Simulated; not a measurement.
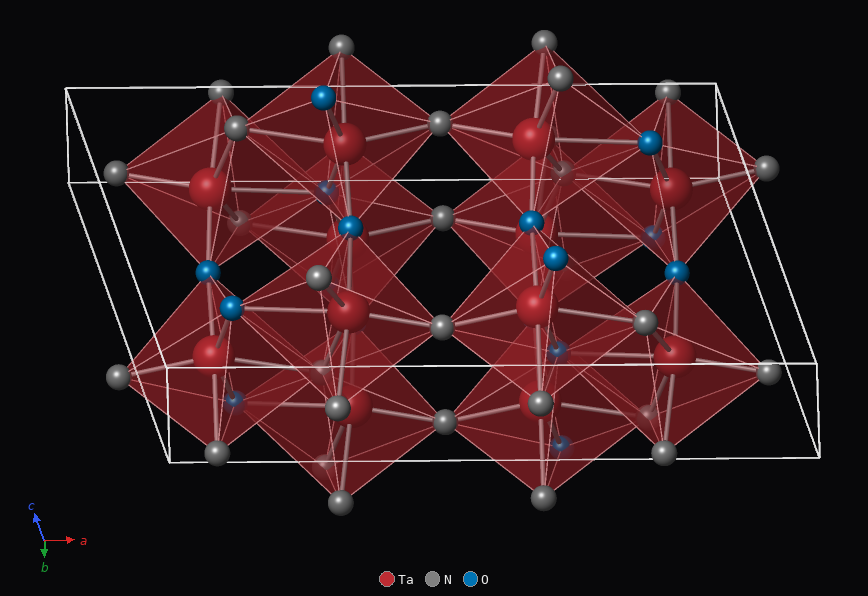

Drawn in the polyhedral manner and seen from a general direction. The conventional unit cell is drawn as a box. Some neighbours outside the box are added. Cell: a = 12.986 Å, b = 3.891 Å, c = 6.725 Å, α = 90.00°, β = 107.41°, γ = 90.00°.

Caption:

Formula: TaNO. It is base-centred monoclinic, space group C2/m (No. 12). It has 24 atoms to the cell (8 Ta, 8 N, 8 O). Ta takes two kinds of site: 4i with three N and three O in a distorted octahedral arrangement (about 2.0 to 2.2 Å to N, 1.9 to 2.0 Å to O); 4i with four N and two O (about 1.9 to 2.2 Å to N, 1.9 to 2.3 Å to O). N takes two kinds of site: 4i with four Ta at about 2.0 to 2.2 Å; 4i with three Ta at about 1.9 to 2.2 Å. O takes two kinds of site: 4i with three Ta at about 2.0 to 2.3 Å; 4i with two Ta in a nearly linear arrangement at about 1.9 Å. Some metal-metal contacts may not be counted. The bonds build a three-dimensional framework.

Provenance: a structure as deposited in the Crystallography Open Database. Earlier steps of the study may have refined or changed the cell and positions. The program was used for an electronic-structure calculation on it.

At this level of theory the cell isn't at rest (stretched, at -7 GPa), so its distances can differ from those at equilibrium, the more so the softer the solid.

Run time: the run behind this (12 atoms in its input) took 12 s of wall time on 4 threads of Intel Xeon 6975P-C (Granite Rapids), with a peak memory of 0.96 GiB. The command was `dft run input.yaml --threads 4 --pin off --max-ram 8192MiB --backend cpu --events-out ev --progress --plain --runs-dir out`. The host was shared with other jobs. The program was a development build.
